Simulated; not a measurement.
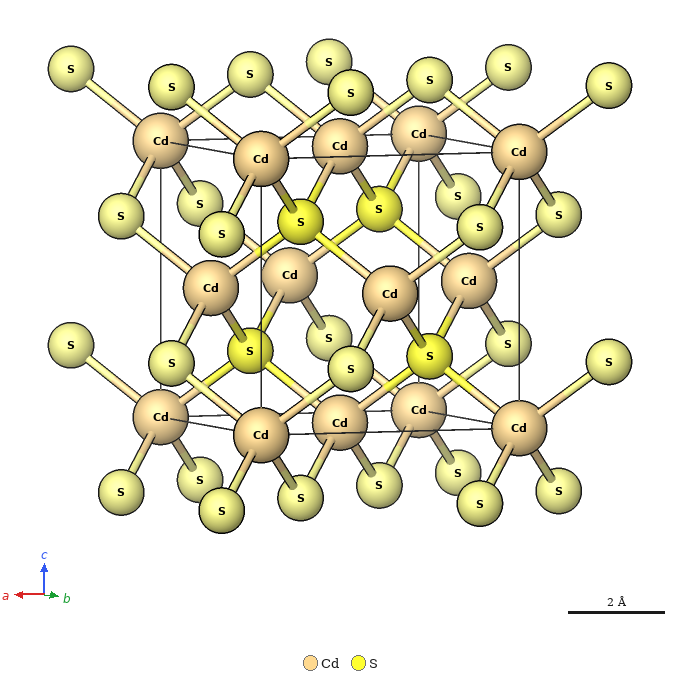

Figure 1. The starting structure (ball-and-stick view of the cell 4 times as large as that of the calculation, set on its symmetry axes, seen at an oblique angle; neighbours outside the cell are drawn fainter). An atom can appear more than once, as a periodic image.

# Run report: CdS, geometry relaxation

The run: geometry relaxation of CdS (F-43m, 2 atoms in the cell). Method and program: DFT, PBEsol, PAW with the program's default frozen-core files, scalar-relativistic, no spin polarisation.

The structure was built on a prototype by a generator; it need not be a known phase. It belongs to a series of runs on one base structure; here: cell relaxed at zero pressure.

The input
```yaml
crystal:
  lattice:
    - [0.0, 2.9131338647, 2.9131338647]
    - [2.9131338647, 0.0, 2.9131338647]
    - [2.9131338647, 2.9131338647, 0.0]
  atoms:
    - { symbol: Cd, position: [0.0, 0.0, 0.0] }
    - { symbol: S, position: [0.25, 0.25, 0.25] }
kpoints:
  mp_grid: { grid: [11, 11, 11] }
scf:
  occupations: { method: fermi_dirac, width: 0.08 }
hamiltonian:
  xc: pbesol
  pseudopotentials: { kind: paw }
output:
  forces: true
  stress: true
  write_density: true
  write_potential: true
  elf: true
  volumetric_format: npy
relax:
  f_tol: 0.005
  max_steps: 40
  cell: {}
```

Machine: 1 thread of Arm Neoverse V1, 112 GiB of memory available, shared host.

Launch command:
```bash
dft run input.yaml --threads 1 --pin off --max-ram 2048MiB --backend cpu --events-out ev --progress --plain --runs-dir out
```

The program's output
```
Engine: dft, aarch64-unknown-linux-gnu
Pseudopotentials: kind: paw
Pseudopotential: Cd, paw, valence charge 20, recommended cutoff 420 eV (normal), Cd.paw
Pseudopotential: S, paw, valence charge 6, recommended cutoff 420 eV (normal), S.paw
Functional definition: PBEsol
  exchange = pbesol_x
  correlation = pbesol_c
Crystal: 2 atoms, lattice volume = 49.444 Å³
Basis set: ecut = 420 eV, 941 PW (Γ), exchange–correlation on 60×60×60 points (8 copies of the dense FFT grid, shifted against one another)
Bands: 17, of which v1, the nominal top of the filled ones, is band 13 counted from 1 (12 counted from 0)
Symmetry: 24 space group operations
Space group: F-43m (ITA 216), of the structure as read, at distance tolerance 3.7e-5 Å
k-points: 56 of 1331 (time reversal used)
Non-local potential: Cd, projectors of the file, l = 0: 3, l = 1: 2, l = 2: 2, l = 3: 1
Non-local potential: S, projectors of the file, l = 0: 2, l = 1: 2, l = 2: 2
PAW form: soft (Blöchl's): semilocal exchange-correlation on the pseudo side does not see the compensation charge
PAW frozen core: Cd, regenerated for the run's functional, and the local potential with it (the file was generated under x = pbe(κ = 0.804, μ = 0.2195149727645171), c = pbe(β = 0.06672455060314922))
PAW frozen core: S, regenerated for the run's functional, and the local potential with it (the file was generated under x = pbe(κ = 0.804, μ = 0.2195149727645171), c = pbe(β = 0.06672455060314922))
PAW one-centre angular grid: Cd, 590 points (default); XC on 64 Gauss nodes
PAW one-centre angular grid: S, 110 points (default); XC on 64 Gauss nodes
Initial density: superposition of atomic densities (neutral atoms: chi_scale 0, normalization atom), corrected by the library's trained network
Initial wavefunctions: pseudopotential atomic-orbital guess
Functional: x = pbesol(κ = 0.804, μ = 0.12345679012345678), c = pbesol(β = 0.046)
SCF iter   1: F=—  HF=-9070.228791 eV  |F-HF|=—  |Δ(HF+E_count)|=         —  Δρ=5.30e-3  dr2=1.88e-2  ethr=1.77e-3  ⟨swp⟩=5.0  Hψ=4611  notcnv=0
preconditioner: auto → none  [insulator: Δε(μ)=0.941 eV  Ē_g=12.240 eV  σ=0.080 eV  W_gap=0.99  n_scr=14 (ndim 8)  ℏωp=22.4 eV  f_vac=0.127  D(μ)=0.00/eV (n_scr^D=0)  ε∞_Penn≈4.4]
SCF iter   2: F=—  HF=-9070.223392 eV  |F-HF|=—  |Δ(HF+E_count)|=   5.40e-3  Δρ=1.09e-3  dr2=3.34e-4  ethr=7.23e-5  ⟨swp⟩=2.6  Hψ=1901  notcnv=0
SCF iter   3: F=—  HF=-9070.223366 eV  |F-HF|=—  |Δ(HF+E_count)|=   2.59e-5  Δρ=4.97e-4  dr2=6.30e-5  ethr=1.28e-6  ⟨swp⟩=2.0  Hψ=1438  notcnv=0
SCF iter   4: F=—  HF=-9070.223381 eV  |F-HF|=—  |Δ(HF+E_count)|=   1.50e-5  Δρ=2.37e-4  dr2=2.41e-5  ethr=2.42e-7  ⟨swp⟩=2.0  Hψ=1408  notcnv=0
SCF iter   5: F=—  HF=-9070.223376 eV  |F-HF|=—  |Δ(HF+E_count)|=   4.54e-6  Δρ=2.11e-5  dr2=1.62e-7  ethr=9.27e-8  ⟨swp⟩=2.1  Hψ=1421  notcnv=0
SCF iter   6: F=-9070.223377 eV  HF=-9070.223377 eV  |F-HF|=9.14e-9  |Δ(HF+E_count)|=   1.10e-7  Δρ=5.42e-6  dr2=9.15e-9  ethr=3.85e-10  ⟨swp⟩=7.8  Hψ=5164  notcnv=0
SCF 1 converged in 6 iterations: F = -9070.223377 eV  dr2 = 9.15e-9
  greatest PAW one-centre occupation: 1.000 electrons in one spin orbital (limit 2), on the Cd atom at site 0 (counted from 0), in its partial waves of l = 0
relax step   1: F+E_penalty+E_count = -9070.22337655 eV  Δ(F+E_penalty+E_count) = +0.000e0 eV  max|allowed force component| = 1.573e-16 eV/Å  Δτ_max = 0.0000 Å  P = -0.061 GPa  Ω = 49.444 Å³  (6 SCF iters, dr2 threshold 1.00e-7 eV, accepted)
Crystal: 2 atoms, lattice volume = 49.396 Å³
Initial density: handed on by an earlier stage of this run
Initial wavefunctions: those handed on with the density
iter 1 solved again at ethr=2.83e-9 eV; its pass at ethr=3.10e-3 eV (dr2=7.37e-7 eV) is discarded
SCF iter   1: F=—  HF=-9070.223397 eV  |F-HF|=—  |Δ(HF+E_count)|=         —  Δρ=3.16e-5  dr2=5.38e-7  ethr=2.83e-9  ⟨swp⟩=2.0  Hψ=5443  notcnv=0
preconditioner: auto → none  [insulator: Δε(μ)=1.012 eV  Ē_g=12.280 eV  σ=0.080 eV  W_gap=0.99  n_scr=14 (ndim 8)  ℏωp=22.4 eV  f_vac=0.121  D(μ)=0.00/eV (n_scr^D=0)  ε∞_Penn≈4.3]
SCF iter   2: F=—  HF=-9070.223393 eV  |F-HF|=—  |Δ(HF+E_count)|=   4.30e-6  Δρ=9.74e-6  dr2=6.29e-8  ethr=2.07e-9  ⟨swp⟩=2.2  Hψ=1448  notcnv=0
SCF iter   3: F=—  HF=-9070.223393 eV  |F-HF|=—  |Δ(HF+E_count)|=   1.74e-8  Δρ=5.86e-6  dr2=1.18e-8  ethr=3.57e-11  ⟨swp⟩=7.0  Hψ=4867  notcnv=0
SCF iter   4: F=-9070.223393 eV  HF=-9070.223393 eV  |F-HF|=8.31e-10  |Δ(HF+E_count)|=   1.62e-9  Δρ=1.67e-6  dr2=1.90e-9  ethr=3.57e-11  ⟨swp⟩=6.0  Hψ=4573  notcnv=0
SCF 2 converged in 4 iterations: F = -9070.223393 eV  dr2 = 1.90e-9
relax step   2: F+E_penalty+E_count = -9070.22339263 eV  Δ(F+E_penalty+E_count) = -1.608e-5 eV  max|allowed force component| = 4.626e-17 eV/Å  Δτ_max = 0.0000 Å  P = -0.002 GPa  Ω = 49.396 Å³  energy of the carried Pulay correction = +6.773e-6 eV  (4 SCF iters, dr2 threshold 9.29e-9 eV, accepted)
Initial wavefunctions: pseudopotential atomic-orbital guess (no wavefunctions were taken with the density)
iter 1 solved again at ethr=1.16e-7 eV; its pass at ethr=3.10e-3 eV (dr2=3.01e-5 eV) is discarded
SCF iter   1: F=—  HF=-9070.223388 eV  |F-HF|=—  |Δ(HF+E_count)|=         —  Δρ=1.86e-6  dr2=1.69e-9  ethr=1.16e-7  ⟨swp⟩=3.0  Hψ=7167  notcnv=0
eigensolver tolerance schedule: the retry pair's looser diagonalisation over-reported the residual by 17814.85 of it (diagonalisation noise at 1.98 of the residual, at the tolerance the schedule requests for it); recorded, not acted on — ethr = c·dr2/N_el stays at c = 1.0e-1
SCF iter   2: F=—  HF=-9070.223387 eV  |F-HF|=—  |Δ(HF+E_count)|=   1.44e-6  Δρ=9.80e-7  dr2=3.33e-10  ethr=6.49e-12  ⟨swp⟩=3.0  Hψ=1951  notcnv=0
SCF iter   3: F=—  HF=-9070.223387 eV  |F-HF|=—  |Δ(HF+E_count)|=  1.27e-11  Δρ=3.96e-7  dr2=7.44e-11  ethr=1.28e-12  ⟨swp⟩=2.0  Hψ=1400  notcnv=0
SCF iter   4: F=-9070.223387 eV  HF=-9070.223387 eV  |F-HF|=3.64e-12  |Δ(HF+E_count)|=  1.82e-11  Δρ=1.24e-7  dr2=7.51e-12  ethr=1.00e-12  ⟨swp⟩=5.5  Hψ=4055  notcnv=0
SCF 3 converged in 4 iterations: F = -9070.223387 eV  dr2 = 7.51e-12
relax step   3: F+E_penalty+E_count = -9070.22338683 eV  Δ(F+E_penalty+E_count) = +5.800e-6 eV  max|allowed force component| = 6.939e-17 eV/Å  Δτ_max = 0.0000 Å  P = -0.002 GPa  Ω = 49.396 Å³  stress off target by 1.65e-3 GPa  SCF on the basis re-selected at this cell (its energy is not comparable with the rows above)  (4 SCF iters)
```

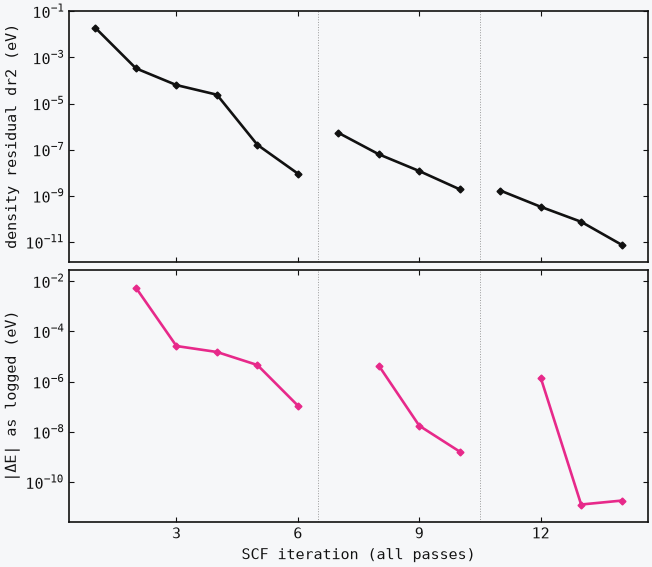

Figure 2. Convergence of the self-consistent field: density residual dr2 and size of the energy change against the SCF iteration. The dotted lines part the SCF passes of the relaxation: geometry steps, rejected trials and re-solves on a re-selected basis. The passes take 6, 4 and 4 iterations.

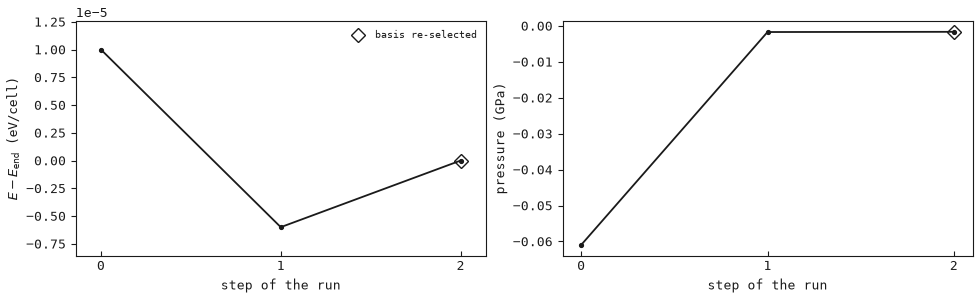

Figure 3. Progress of the relaxation, step by step (the first geometry is step 0 here and step 1 in the log). No atom moves by more than 0.005 Å relative to the cell. The volume changes by −0.1 %, with a = b = c 5.826 → 5.824 Å (0.0 %). The space group stays F-43m (No. 216). Over 1 geometry step the energy falls by next to nothing (0.0 meV per cell of the calculation). All forces vanish by symmetry, so only the cell relaxes. Pressure: −0.06 GPa at the start and 0.00 GPa at the end. A last SCF at the same geometry on a re-selected plane-wave basis shifts the energy by +0.0 meV per cell of the calculation.

```
basis re-selected at this cell: Δ(F+E_penalty+E_count) = +5.800e-6 eV, ΔP = +0.000 GPa vs the last step (what re-selecting the basis moved, of the pressure what is left beyond the Pulay correction that the steps carried, after the strain that the cell walked since its last selection, with what the two solves' SCF thresholds leave and, on support functions, any second-order correction that the steps lacked; it is no measure of the basis error at this ecutwfc). This SCF's stress stands 1.65e-3 GPa from its target on what of the cell is left free (relax.cell.stress_tol is 5.00e-2 GPa) and its largest allowed force component is 6.94e-17 eV/Å (relax.f_tol is 5.00e-3 eV/Å): within both
SCF converged after 4 iterations
Free energy (F): -9070.223387 eV
Harris-Foulkes:  -9070.223387 eV  (|F-HF|=3.64e-12)
Internal energy: -9070.223372 eV  (E = F + TS)
E sigma→0 (E₀):  -9070.223380 eV
Entropy (-TS):   -0.000014 eV (-0.007 meV/atom)
Fermi energy:    7.487180 eV
--- Per-component energies (eV) ---
  E_band       = -507.673047
  E_kinetic    = 611.334495
  E_local      = -4006.200206  (includes V_loc(G=0)·N_el)
  E_nonlocal   = 65.412642
  E_hartree    = 1837.281998
  E_xc         = -271.272932
  E_vxc        = -308.006117  (∫ρ·V_xc dr)
  E_paw        = -4598.205379  (= ΣΔE_a)
  E_vpaw       = -544.778006  (= ΣTr[D̂ρ^β])
  E_aug_tail   = 0.000015  (compensation charges beyond the density's cutoff)
  E_ewald      = -2708.977914
  E_core_change = 0.403909  (= ΣΔE_core)
  E_smearing   = -0.000014  (= −TS)
  E_closure    = -0.000000  (closes the sum)
  Σ components = -9070.223387   (vs F -9070.223387, Δ=0.00e0)
--- Forces (eV/Å), atoms counted from 1 ---
  atom   1  Cd     0.00000000     0.00000000    -0.00000000
  atom   2  S      0.00000000     0.00000000     0.00000000
  max |Σ_I F_I| component: 4.05e-17 eV/Å
--- Stress (GPa, compression-positive) ---
       -0.001649      -0.000000       0.000000
       -0.000000      -0.001649      -0.000000
        0.000000      -0.000000      -0.001649
  P = ⅓ Tr σ = -0.0016 GPa (-0.016 kbar)
--- Band table (eV; the first three rows and the last of 56) ---
  k-point 0: bands = ["-94.3371", "-55.4394", "-55.4394", "-55.4394", "-5.5401", "-0.8741", "-0.8741", "-0.8741", "-0.3797", "-0.3797", "6.8664", "6.8664", "6.8664", "7.8786", "13.2854", "13.2854", "13.2854"]
  k-point 1: bands = ["-94.3371", "-55.4394", "-55.4394", "-55.4394", "-5.5051", "-0.8615", "-0.8615", "-0.8472", "-0.3806", "-0.3806", "6.1905", "6.7979", "6.7979", "8.4545", "13.1137", "13.3986", "13.3986"]
  k-point 2: bands = ["-94.3371", "-55.4396", "-55.4394", "-55.4394", "-5.4108", "-0.8293", "-0.8293", "-0.7554", "-0.3803", "-0.3803", "5.1318", "6.6221", "6.6221", "9.1766", "12.9171", "13.6483", "13.6483"]
  k-point 55: bands = ["-94.3371", "-55.4399", "-55.4398", "-55.4396", "-4.9650", "-0.6486", "-0.6116", "-0.4276", "-0.3679", "0.2496", "2.8830", "4.3949", "4.8561", "11.9461", "12.3010", "14.0038", "14.9587"]
--- Relaxed structure (2 steps of the walk, 2 accepted, 1 SCFs on fresh bases) ---
  F+E_penalty+E_count = -9070.22338683 eV   max|allowed force component| = 6.939e-17 eV/Å   (the final SCF, on the basis selected at the relaxed cell)
  cell:  # Å, volume = 49.3961 Å³
    - [3.4393761222045238e-34, 2.9121972232447195, 2.9121972232447195]
    - [2.9121972232447195, 3.0444847896551152e-33, 2.9121972232447195]
    - [2.9121972232447195, 2.9121972232447195, 3.821529024671693e-33]
  atoms:
    - { symbol: Cd, position: [-6.914209325950116e-34, 7.024395928754102e-34, 7.079489230156095e-34] }
    - { symbol: S, position: [0.25, 0.25, 0.25] }
```

File rho_z.tsv
```
# z_ang	rho[e/angstrom^3]
# format = dft-planar-average/11
# lattice	0.000000000	2.912197223	2.912197223
# lattice	2.912197223	0.000000000	2.912197223
# lattice	2.912197223	2.912197223	0.000000000
# sites	2
# site	48	0.000000000	0.000000000	0.000000000
# site	16	1.456098612	1.456098612	1.456098612
0.000000	1.527868e0
0.137282	1.492657e0
0.274565	1.339888e0
0.411847	1.117234e0
0.549129	8.808328e-1
0.686411	6.746037e-1
0.823694	5.202282e-1
0.960976	4.183763e-1
1.098258	3.567934e-1
1.235541	3.195520e-1
1.372823	2.930196e-1
1.510105	2.677850e-1
1.647388	2.389314e-1
1.784670	2.060616e-1
1.921952	1.721118e-1
2.059234	1.409069e-1
2.196517	1.151983e-1
2.333799	9.612192e-2
2.471081	8.373275e-2
2.608364	7.805445e-2
2.745646	7.997279e-2
2.882928	9.198332e-2
3.020210	1.200346e-1
3.157493	1.762210e-1
3.294775	2.783445e-1
3.432057	4.426261e-1
3.569340	6.716998e-1
3.706622	9.448118e-1
3.843904	1.216710e0
3.981187	1.428371e0
```

File v_z.tsv
```
# z_ang	v_es[eV]	v_tot[eV]
# format = dft-planar-average/11
# xc	pbesol
# density_cutoff_ev	1680
# datasets	Cd=:simpson_from_first_knot:soft:shift=-1031266	S=:simpson_from_first_knot:soft:shift=-322627
# lattice	0.000000000	2.912197223	2.912197223
# lattice	2.912197223	0.000000000	2.912197223
# lattice	2.912197223	2.912197223	0.000000000
# sites	2
# site	48	0.000000000	0.000000000	0.000000000
# site	16	1.456098612	1.456098612	1.456098612
0.000000	2.538002e0	-9.270985e0
0.137282	1.797705e0	-1.028323e1
0.274565	1.039259e0	-1.115968e1
0.411847	4.294802e-1	-1.176634e1
0.549129	1.511969e-1	-1.196569e1
0.686411	2.800647e-1	-1.169987e1
0.823694	7.707626e-1	-1.098860e1
0.960976	1.522836e0	-9.905234e0
1.098258	2.420455e0	-8.573973e0
1.235541	3.350379e0	-7.129335e0
1.372823	4.268568e0	-5.652461e0
1.510105	5.277039e0	-4.087742e0
1.647388	6.485912e0	-2.351042e0
1.784670	7.820948e0	-5.170799e-1
1.921952	9.065010e0	1.218706e0
2.059234	1.000883e1	2.633620e0
2.196517	1.058232e1	3.609659e0
2.333799	1.085647e1	4.200430e0
2.471081	1.090963e1	4.445154e0
2.608364	1.077096e1	4.360147e0
2.745646	1.044685e1	4.034312e0
2.882928	9.884006e0	3.380493e0
3.020210	9.073717e0	2.244120e0
3.157493	8.119325e0	7.390217e-1
3.294775	7.145968e0	-9.039459e-1
3.432057	6.229976e0	-2.548176e0
3.569340	5.389051e0	-4.120915e0
3.706622	4.613043e0	-5.595620e0
3.843904	3.889360e0	-6.960110e0
3.981187	3.214078e0	-8.177475e0
```

Trajectory as extended XYZ (Å, eV, eV/Å), 3 frames, from step=1 to step=3
```
2
Lattice="0.0000 2.9131 2.9131 2.9131 0.0000 2.9131 2.9131 2.9131 0.0000" Properties=species:S:1:pos:R:3:forces:R:3 step=1 energy=-9070.22338 pressure_GPa=-0.06
Cd    0.0000    0.0000    0.0000    0.0000   0.0000   0.0000
S     1.4566    1.4566    1.4566    0.0000   0.0000   0.0000
2
Lattice="0.0000 2.9122 2.9122 2.9122 0.0000 2.9122 2.9122 2.9122 0.0000" Properties=species:S:1:pos:R:3:forces:R:3 step=2 energy=-9070.22339 pressure_GPa=-0.00
Cd    0.0000    0.0000    0.0000    0.0000   0.0000   0.0000
S     1.4561    1.4561    1.4561    0.0000   0.0000   0.0000
2
Lattice="0.0000 2.9122 2.9122 2.9122 0.0000 2.9122 2.9122 2.9122 0.0000" Properties=species:S:1:pos:R:3:forces:R:3 step=3 energy=-9070.22339 pressure_GPa=-0.00
Cd    0.0000    0.0000    0.0000    0.0000   0.0000   0.0000
S     1.4561    1.4561    1.4561    0.0000   0.0000   0.0000
```

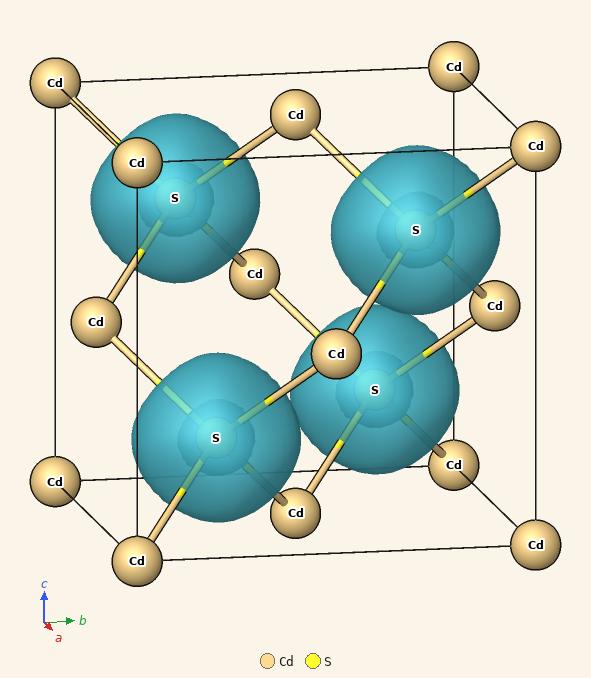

Figure 4. Isosurface of the ELF at 0.7 (cyan), seen slightly off an axis. Core shells and regions of very low density are left out. Sticks mark near contacts. The outline is the cell set on symmetry axes. Along the contacts the grid gives the following. Cd–S (2.52 Å): the ELF is about 0.30 at the midpoint. The fields are those of the smooth PAW valence density.

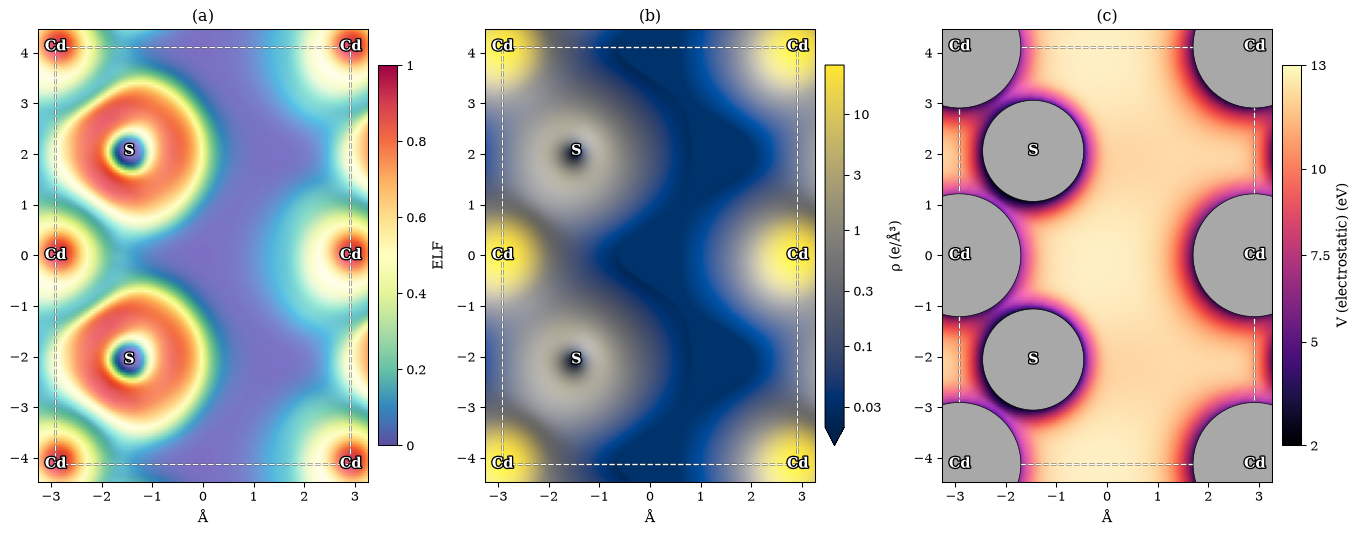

Figure 5. (a) electron localisation function; (b) valence pseudo-density; (c) electrostatic potential energy of an electron on the (110) plane of the conventional cell. Grey discs, where drawn, cover atomic cores. The section cuts through Cd and S sites. Cd–S (2.52 Å): ρ is about 0.43 e/Å³ halfway; the ELF is about 0.30 at the midpoint. Away from the nuclei the density in this plane falls to 0.01 e/Å³ at its lowest. The strong features right at Cd lie inside the PAW spheres (semicore, d or f shells) and say nothing about bonding. Outside the cores the potential energy rises away from the atoms and is highest about 2.5 Å from the nearest atoms; outside the discs it spans about 10 eV, and its zero is arbitrary.

Summary

- outcome: converged
- space group (tolerance 0.01 Å): F-43m (216)
- electrons treated: 26
- free energy: −9070.2234 eV
- Fermi energy: 7.487 eV
- pressure: 0.00 GPa
- final volume: 49.40 Å³
- largest force (length of the vector) at the end: under 0.001 eV/Å
- final cell: a = 4.118 Å, b = 4.118 Å, c = 4.118 Å, α = 60.00°, β = 60.00°, γ = 60.00°
- wall time: 13 s
- peak memory: 0.36 GiB
